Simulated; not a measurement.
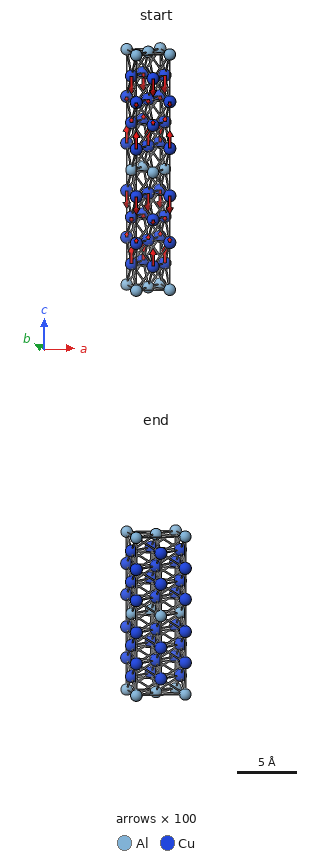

The structure of a crystal of AlCu4 (a generated structure, set up in Fmmm) before (top) and after (bottom) a relaxation, at one scale. The red arrows give the displacements (the part carried along by the change of the cell is left out), magnified 100 times.

Style: ball-and-stick. Shown: the conventional cell (4 times the calculation's cell), slightly off an axis. Lengths and directions refer to the drawn axes.

The calculation used DFT PBE, scalar-relativistic, plane waves, PAW. Settings: plane-wave cutoff 420 eV; k-point mesh 16 × 16 × 16; occupations gaussian; smearing width 0.1 eV; no spin polarisation; cell and atoms relaxed; force threshold 0.01 eV/Å; at most 80 steps.

Describe what moved and what it gained.

The run was cut off at its time limit before it had confirmed the relaxation, so the last structure need not be the relaxed one. The largest moves relative to the cell, 0.016 Å, are those of Cu atoms. Al stays in place. Cell: a 2.924 → 4.279 Å (+46.3 %), b 4.269 → 4.279 Å (+0.2 %), c 20.332 → 13.632 Å (−33.0 %). Volume −1.7 %. Some distances before and after: Cu–Cu 4.036 → 2.685 Å, Al–Cu 4.082 → 2.742 Å, Cu–Cu 4.096 → 2.779 Å, Cu–Cu 2.587 → 3.026 Å. The space group (tolerance 0.01 Å) goes from Fmmm (No. 69) to I4/mmm (No. 139). After 26 accepted moves (32 points after the start) the energy has fallen by 104 meV per atom. Largest force component: 0.0068 eV/Å at the start, 0.00063 eV/Å at the end. The pressure goes from −0.03 to 0.00 GPa. The line search rejected the trial steps at points 6, 19, 28 of the run, counted from 0. At 3 points the geometry stayed and the basis and grid were re-selected for the new cell (energy shift of 14.4 meV per atom at most each time).

Cost: the PBE cell relaxation behind this (5 atoms in its input) was stopped at its time limit after 1.9 h of wall time on one thread of AMD EPYC (Zen 3), with a peak memory of 1.4 GiB. The command was `dft run input.yaml --threads 1 --pin off --max-ram 2560MiB --backend cpu --events-out ev --progress --plain --runs-dir out`. The host was shared, and the program was a development build.
